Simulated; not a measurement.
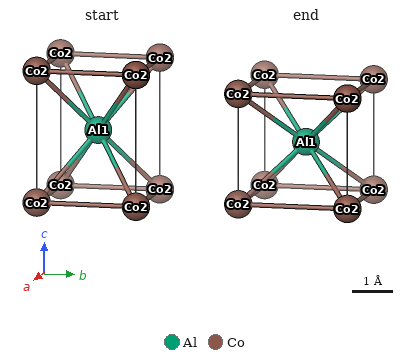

The structure of a crystal of AlCo (built on the CuAu (L1_0)_123 type) (coarse preliminary run) before (left) and after (right) a relaxation, at one scale.

Style: ball-and-stick. Shown: the cell of the calculation, slightly off an axis.

Case: CuAu (L1_0) type (P4/mmm, No. 123).

Computed with DFT PBE, scalar-relativistic, plane waves, PAW.

Input
```yaml
crystal:
  lattice:
    - [2.5967645682, 0.0, 0.0]
    - [0.0, 2.5967645682, 0.0]
    - [0.0, 0.0, 3.4036164162]
  atoms:
    - { symbol: Al, position: [0.5, 0.5, 0.5] }
    - { symbol: Co, position: [0.0, 0.0, 0.0], spin: 0.22 }
basis:
  ecutwfc: 420
kpoints:
  mp_grid: { grid: [6, 6, 6] }
hamiltonian:
  xc: pbe
scf:
  occupations: { method: gaussian, width: 0.1 }
  lower_state_search: "off"
output:
  forces: true
  stress: true
  eigenvalues: true
  populations: true
magnetization:
  spin_polarized: true
relax:
  adjacent_minimum: "off"
  f_tol: 0.04
  max_steps: 70
  cell: { stress_tol: 0.4 }
```

Launched with:
```bash
dft run input.yaml --threads 1 --pin off --max-ram 2560MiB --backend cpu --events-out ev --progress --plain --runs-dir out
```

Q: Summarise the run.

A: After 7 accepted moves (9 points after the start) the energy has fallen by 163 meV per atom. All forces vanish by symmetry, so only the cell relaxes. Pressure: 7.00 GPa at the start and 0.03 GPa at the end. The SCF was repeated twice at an unchanged geometry on a basis and grid sized afresh for the cell, which shifted the energy by 5.8 meV per atom at most. The atoms keep their places relative to the cell (all moves are under 0.005 Å). The drawn cell changes as follows: a = b 2.597 → 2.854 Å (+9.9 %), c 3.404 → 2.852 Å (−16.2 %); the volume changes by +1.2 %. Near-neighbour distances that change, for instance: Co2–Co2 2.597 → 2.854 Å, Al1–Al1 2.597 → 2.854 Å, Al1–Co2 2.504 → 2.471 Å. The space group (tolerance 0.01 Å) goes from P4/mmm (No. 123) to Pm-3m (No. 221). The program noted that the starting moments weren't kept. The run may lie on a higher electronic state than the lowest, so the end point isn't shown to be the ground-state structure. Cost: 35 s on 1 thread of Intel(R) Xeon(R) Platinum 8259CL CPU @ 2.50GHz (Skylake/Cascade Lake) (shared host), peak memory 0.35 GiB.

Limits of the set-up: the k-point mesh may be coarse for a cell with partly filled bands.
